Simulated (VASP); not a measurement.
**Ir: a changed input and its effect**

System: Ir (P6₃/mmc, 2 atoms in the cell).
Method of the first run: Kohn-Sham DFT of a periodic cell, r2SCAN with rVV10, VASP PAW PBE potentials, recommended, no spin polarisation (VASP 6.6.1).

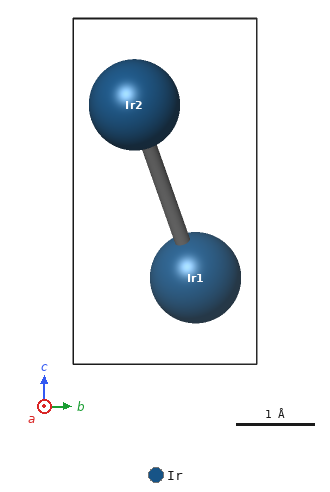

**Figure 1.** The starting structure (ball-and-stick view of the cell of the calculation, along the a axis; atoms are numbered from 1 in the order of the input).

## INCAR, the first run
```
PREC = Accurate
ENCUT = 600
EDIFF = 1E-7
ISMEAR = 0
SIGMA = 0.1
LREAL = False
LASPH = True
NELM = 80
ALGO = Normal
ISIF = 3
LWAVE = False
LCHARG = False
METAGGA = R2SCAN
LMIXTAU = True
LUSE_VDW = True
IVDW_NL = 2
BPARAM = 11.95
CPARAM = 0.0093
IBRION = 2
NSW = 90
EDIFFG = -0.005
```

## KPOINTS, the first run
```
Automatic mesh
0
Gamma
  18 18 10
```

## POSCAR, the first run
```
Ir
1.0
    2.7181147100      0.0000000000      0.0000000000
   -1.3590573500      2.3539563900      0.0000000000
    0.0000000000      0.0000000000      4.4386813200
Ir
2
Direct
    0.3333333300      0.6666666700      0.2500000000
    0.6666666700      0.3333333300      0.7500000000
```

Launched with:
```bash
cat potpaw_PBE.64/Ir/POTCAR > POTCAR
mpirun -np 1 vasp_std > vasp.out
```

Hardware: 1 thread of Intel Xeon (Sapphire Rapids), 64 GiB of memory available, shared host.

## OSZICAR and lines of OUTCAR (the first run)
```
N       E                     dE             d eps       ncg     rms          rms(c)
DAV:   1     0.802490769424E+02    0.80249E+02   -0.98422E+03  5772   0.163E+03
DAV:   2    -0.101722718765E+03   -0.18197E+03   -0.16848E+03  5937   0.395E+02
DAV:   3    -0.108873110785E+03   -0.71504E+01   -0.66839E+01  6930   0.890E+01
DAV:   4    -0.109006179401E+03   -0.13307E+00   -0.13169E+00  6325   0.112E+01
DAV:   5    -0.109008719273E+03   -0.25399E-02   -0.25393E-02  7117   0.151E+00    0.230E+01
DAV:   6    -0.104355782451E+03    0.46529E+01   -0.26527E+00  6342   0.232E+01    0.942E+00
DAV:   7    -0.103808141662E+03    0.54764E+00   -0.10144E+00  6843   0.119E+01    0.175E+00
[...]
DAV:   3    -0.104310787231E+03    0.37794E-04   -0.21015E-04  6112   0.146E-01    0.202E-02
DAV:   4    -0.104310784441E+03    0.27899E-05   -0.37174E-05  6177   0.655E-02    0.101E-02
DAV:   5    -0.104310801418E+03   -0.16977E-04   -0.19532E-05  6082   0.548E-02    0.300E-03
DAV:   6    -0.104310808270E+03   -0.68524E-05   -0.28477E-06  5972   0.218E-02    0.119E-03
DAV:   7    -0.104310808169E+03    0.10144E-06   -0.55560E-07  5887   0.102E-02    0.398E-04
DAV:   8    -0.104310808477E+03   -0.30812E-06   -0.49943E-08  3131   0.232E-03    0.369E-04
DAV:   9    -0.104310808587E+03   -0.11037E-06   -0.12532E-08  2891   0.142E-03    0.126E-04
DAV:  10    -0.104310808713E+03   -0.12641E-06   -0.91928E-09  2901   0.116E-03    0.808E-05
DAV:  11    -0.104310808720E+03   -0.60911E-08   -0.10234E-09  2891   0.444E-04
   5 F= -.10431081E+03 E0= -.10430590E+03  d E =-.518240E-03
[... from OUTCAR:]
  free energy    TOTEN  =      -104.31080872 eV
  energy without entropy =     -104.30099731  energy(sigma->0) =     -104.30590301
 E-fermi :  10.1504     XC(G=0): -15.2865     alpha+bet :-15.5464
  free  energy   TOTEN  =      -104.3108087195 eV
  energy  without entropy=     -104.3009973067  energy(sigma->0) =     -104.30590301
```

For the second run the input was changed thus:
```diff
-LUSE_VDW = True
-IVDW_NL = 2
-BPARAM = 11.95
-CPARAM = 0.0093
```

Predict how the results change.

The total energies belong to different models, so their difference says nothing on which is more stable or more accurate. The volume per atom goes from 14.29 to 14.36 Å³. The SCF takes 73 iterations over all geometry steps against 68.

## OSZICAR and lines of OUTCAR (the second run)
```
N       E                     dE             d eps       ncg     rms          rms(c)
DAV:   1     0.800735992693E+02    0.80074E+02   -0.98460E+03  5772   0.163E+03
DAV:   2    -0.101943269066E+03   -0.18202E+03   -0.16852E+03  5937   0.395E+02
DAV:   3    -0.109079975975E+03   -0.71367E+01   -0.66707E+01  6925   0.890E+01
DAV:   4    -0.109213313626E+03   -0.13334E+00   -0.13188E+00  6320   0.112E+01
DAV:   5    -0.109215851606E+03   -0.25380E-02   -0.25374E-02  7122   0.151E+00    0.228E+01
DAV:   6    -0.104600251357E+03    0.46156E+01   -0.25620E+00  6342   0.229E+01    0.945E+00
DAV:   7    -0.104047276369E+03    0.55297E+00   -0.10141E+00  6823   0.119E+01    0.175E+00
[...]
DAV:   1    -0.104562751658E+03   -0.36169E-03   -0.20718E-02  6087   0.131E+00    0.878E-02
DAV:   2    -0.104562519256E+03    0.23240E-03   -0.29498E-04  7231   0.214E-01    0.403E-02
DAV:   3    -0.104562498896E+03    0.20360E-04   -0.10346E-04  6087   0.959E-02    0.128E-02
DAV:   4    -0.104562502349E+03   -0.34530E-05   -0.19382E-05  6137   0.470E-02    0.717E-03
DAV:   5    -0.104562510280E+03   -0.79316E-05   -0.95087E-06  6047   0.386E-02    0.195E-03
DAV:   6    -0.104562513801E+03   -0.35209E-05   -0.15328E-06  5927   0.166E-02    0.889E-04
DAV:   7    -0.104562513645E+03    0.15633E-06   -0.30291E-07  5285   0.767E-03    0.271E-04
DAV:   8    -0.104562513878E+03   -0.23279E-06   -0.27626E-08  2916   0.201E-03    0.200E-04
DAV:   9    -0.104562513878E+03   -0.36493E-09   -0.27467E-09  2891   0.584E-04
   6 F= -.10456251E+03 E0= -.10455757E+03  d E =-.573826E-03
[... from OUTCAR:]
  free energy    TOTEN  =      -104.56251388 eV
  energy without entropy =     -104.55263300  energy(sigma->0) =     -104.55757344
 E-fermi :  10.0693     XC(G=0): -15.2351     alpha+bet :-15.4738
  free  energy   TOTEN  =      -104.5625138781 eV
  energy  without entropy=     -104.5526329965  energy(sigma->0) =     -104.55757344
```

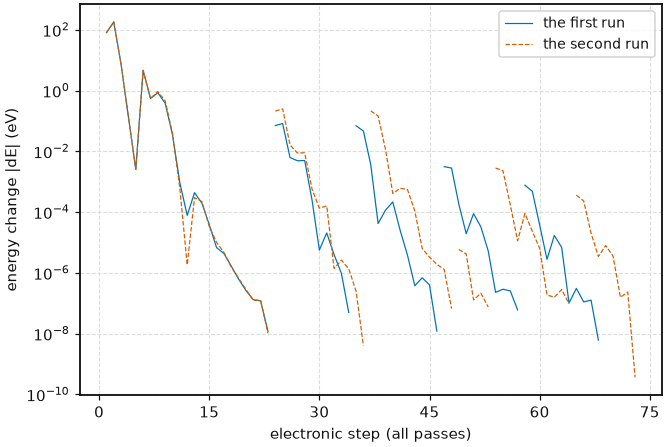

**Figure 2.** Convergence of the two runs: energy change |dE| against the electronic step. A break in a curve parts two SCF passes. The first run takes 68 steps in all, and the second run takes 73.

## The two runs side by side

```tsv
quantity	the first run	the second run
outcome	converged	converged
free energy per atom (eV)	−52.1554	−52.2813
energy per atom, smearing taken to zero (eV)	−52.1530	−52.2788
gap on the mesh (eV)	0.00	0.00
pressure (GPa)	−0.01	0.04
volume per atom (Å³)	14.29	14.36
largest force (eV/Å)	0.000	0.000
SCF iterations	68	73
irreducible k-points	222	222
```

For both runs: Spin–orbit coupling is left out, which matters for Ir.

Cost: of two timed runs behind this (inputs of 2 atoms), the shorter needed 13 min of wall time and the longer 14 min, on one MPI rank of Intel Xeon Platinum 8488C (Sapphire Rapids). For example: r2SCAN cell relaxation, 13 min. The machines were shared with other jobs.
